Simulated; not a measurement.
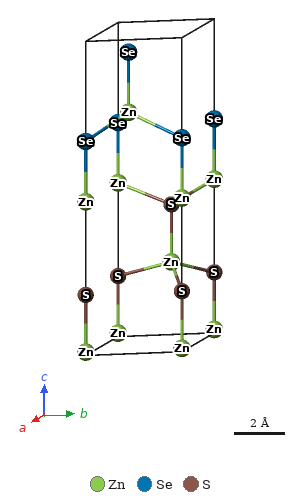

Normal modes of crystalline Zn$_{2}$SeS (a generated structure), space group P3m1 (No. 156), at the zone centre. The picture is a ball-and-stick view of the cell of the calculation, seen slightly off an axis.

Method: DFT PBE, scalar-relativistic, plane waves, PAW.

The input:
```yaml
crystal:
  lattice:
    - [3.9486521264, -2.89e-08, 0.0]
    - [-1.9743260382, 3.4196330667, 0.0]
    - [0.0, 0.0, 12.9361388008]
  atoms:
    - { symbol: Zn, position: [0.0, 0.0, 0.0108859443] }
    - { symbol: Zn, position: [0.0, 0.0, 0.489548088] }
    - { symbol: Zn, position: [0.3333333333, 0.6666666667, 0.2501106745] }
    - { symbol: Zn, position: [0.6666666667, 0.3333333333, 0.750236055] }
    - { symbol: Se, position: [0.0, 0.0, 0.6814186201] }
    - { symbol: Se, position: [0.6666666667, 0.3333333333, 0.9418008271] }
    - { symbol: S, position: [0.0, 0.0, 0.1928498487] }
    - { symbol: S, position: [0.3333333333, 0.6666666667, 0.4331499422] }
basis:
  ecutwfc: 420
kpoints:
  mp_grid: { grid: [12, 12, 2] }
hamiltonian:
  xc: pbe
scf:
  occupations: { method: fixed }
output:
  eigenvalues: true
phonons:
  method: dfpt
  dielectric: true
  rigid_motions: translations
  eigenvectors: true
  qmesh: [2, 2, 1]
  temperatures: { t_max: 1000, t_step: 100 }
  qpath:
    path:
      - [[0.0, 0.0, 0.0], [0.5, 0.0, 0.0], [0.33333333, 0.33333333, 0.0], [0.0, 0.0, 0.0], [0.0, 0.0, 0.5], [0.5, 0.0, 0.5], [0.33333333, 0.33333333, 0.5], [0.0, 0.0, 0.5]]
      - [[0.5, 0.0, 0.5], [0.5, 0.0, 0.0]]
      - [[0.33333333, 0.33333333, 0.5], [0.33333333, 0.33333333, 0.0]]
    npoints: 8
```

Command:
```bash
dft run input.yaml --threads 4 --pin off --max-ram 8192MiB --backend cpu --events-out ev --progress --plain --runs-dir out
```

Frequencies are those without the non-analytic (LO–TO) term.

Which optical modes does it have, at what frequencies, and is it stable there?

Answer. The calculation's cell holds 8 atoms, so there are 21 optical modes, in 14 levels. The optical modes span 7E + 7A₁. No level is unstable.

| level | symmetry | frequency (cm⁻¹) | activity |
| --- | --- | --- | --- |
| 1 | E | 45 | infrared- and Raman-active |
| 2 | E | 50 | infrared- and Raman-active |
| 3 | E | 65 | infrared- and Raman-active |
| 4 | A₁ | 120 | infrared- and Raman-active |
| 5 | A₁ | 121 | infrared- and Raman-active |
| 6 | A₁ | 180 | infrared- and Raman-active |
| 7 | E | 206 | infrared- and Raman-active |
| 8 | E | 209 | infrared- and Raman-active |
| 9 | A₁ | 210 | infrared- and Raman-active |
| 10 | A₁ | 218 | infrared- and Raman-active |
| 11 | E | 242 | infrared- and Raman-active |
| 12 | E | 246 | infrared- and Raman-active |
| 13 | A₁ | 288 | infrared- and Raman-active |
| 14 | A₁ | 315 | infrared- and Raman-active |

The displacement patterns (one member of each degenerate set), 6 of the levels:

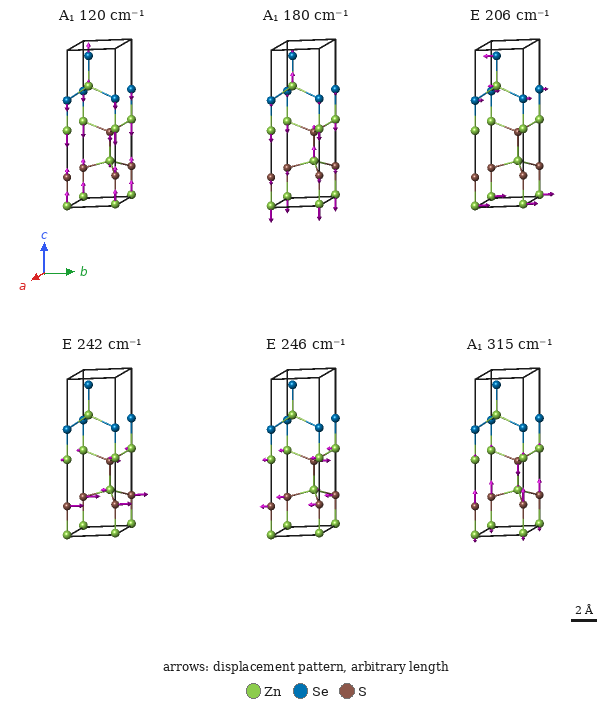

The PBE phonon run behind this took 26 min of wall time on 4 threads of AMD EPYC 7R43 (Zen 3), with a peak memory of 3.6 GiB. The host was shared with other jobs. The program was a development build.
